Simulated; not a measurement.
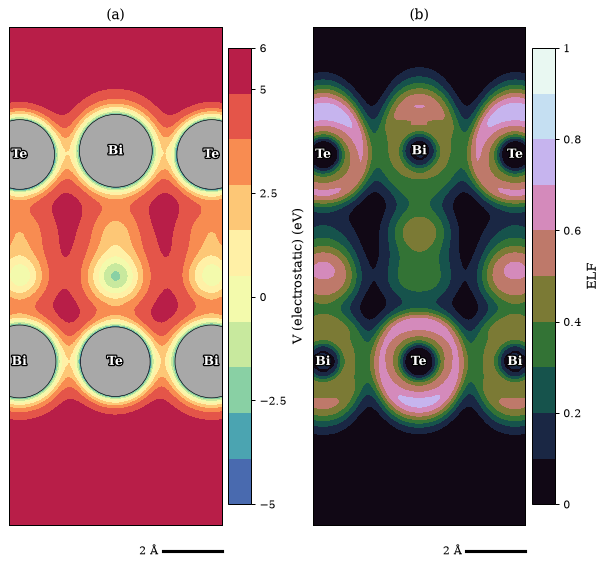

Figure. BiTe (slab). (a) electrostatic potential (local pseudopotential plus Hartree) felt by an electron; (b) electron localisation function on the (010) plane of the calculation cell, a cut from vacuum to vacuum. Grey discs cover the atomic cores in the potential map.

Built by placing these elements on a known structure type; computed without spin polarisation.

Level of theory: DFT PBE, scalar-relativistic, plane waves, PAW.

Input

```
crystal:
  lattice:
    - [6.5023883291, 0.0, 0.0]
    - [-3.2511941646, 7.26989116, 0.0]
    - [0.0, 0.0, 23.723869392]
  atoms:
    - { symbol: Bi, position: [0.2, 0.4, 0.3161372994] }
    - { symbol: Te, position: [0.7, 0.4, 0.3161372994] }
    - { symbol: Bi, position: [0.9, 0.8, 0.3774248662] }
    - { symbol: Te, position: [0.4, 0.8, 0.3774248662] }
    - { symbol: Bi, position: [0.6, 0.2, 0.4387124331] }
    - { symbol: Te, position: [0.1, 0.2, 0.4387124331] }
    - { symbol: Bi, position: [0.3, 0.6, 0.5] }
    - { symbol: Te, position: [0.8, 0.6, 0.5] }
    - { symbol: Bi, position: [0.0, 0.0, 0.5612875669] }
    - { symbol: Te, position: [0.5, 0.0, 0.5612875669] }
    - { symbol: Bi, position: [0.7, 0.4, 0.6225751338] }
    - { symbol: Te, position: [0.2, 0.4, 0.6225751338] }
    - { symbol: Bi, position: [0.4, 0.8, 0.6838627006] }
    - { symbol: Te, position: [0.9, 0.8, 0.6838627006] }
basis:
  ecutwfc: 420
kpoints:
  mp_grid: { grid: [6, 5, 1] }
hamiltonian:
  xc: pbe
scf:
  occupations: { method: gaussian, width: 0.1 }
output:
  forces: true
  eigenvalues: true
  write_density: true
  write_potential: true
  elf: true
  volumetric_format: npy
relax:
  adjacent_minimum: "off"
  f_tol: 0.02
  max_steps: 60
efield:
  axis: 3
  dipole_correction: true
  ramp_width: 0.04
```

Run with:

```sh
dft run input.yaml --threads 8 --pin off --max-ram 15360MiB --backend cpu --events-out ev --progress --plain --runs-dir out
```

The fields are those of the run's last geometry, not of the input's.

**Describe what can be read from this map.**

The plane passes through Bi and Te nuclei.
Bi–Te (3.25 Å): the ELF peaks at about 0.60 in the valence shell of Te, 1.3 Å from its nucleus, and drops to about 0.35 between the two atoms.
The features right at Bi lie inside the PAW spheres, where the map follows smoothed inner orbitals and isn't to be read closely.
Outside the cores the potential energy rises away from the atoms and is highest in the vacuum; its zero is arbitrary.

**Metal or insulator at this level of theory?**

It has no gap at the Fermi level at this level of theory.

Time and hardware: a run of the PBE relaxation behind this (14 atoms in its input) needed 3.4 min (wall time) on 8 threads of Arm Neoverse V2, with a peak memory of 5.7 GiB. The host was shared with other jobs. The program was a development build.
